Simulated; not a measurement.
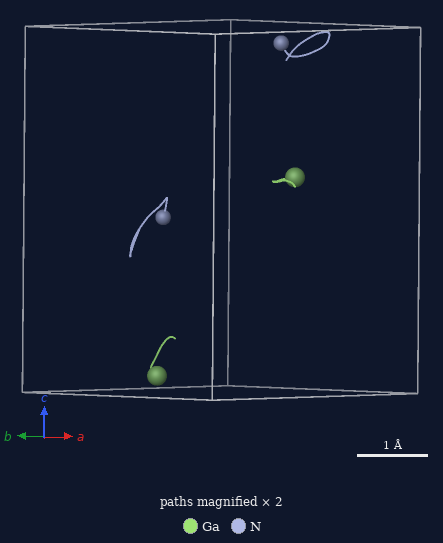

First-principles dynamics of a 4-atom cell of GaN, 60 fs long. Lines trace each atom's path, in the colour of its element; spheres stand at the starting positions. The excursions are magnified 2 times. Seen from a free direction in the simulation cell.

The calculation used DFT, PAW plane waves, PBE. Settings: plane-wave cutoff 420 eV; k-point mesh 5 × 5 × 3; Fermi-Dirac smearing 0.1 eV; Langevin thermostat (NVT); set temperature 2000 K; time step 1.5 fs.

### How do the atoms move?

Root-mean-square distances from the starting positions over the second half, with the common drift of all atoms taken out: N 0.30 Å, Ga 0.23 Å. The run lasts only 60 fs, too short to tell vibration from diffusion.

Cost: 2.2 min on 2 threads of Intel(R) Xeon(R) Platinum 8259CL CPU @ 2.50GHz (Skylake/Cascade Lake), on a shared host, peak memory 0.46 GiB.
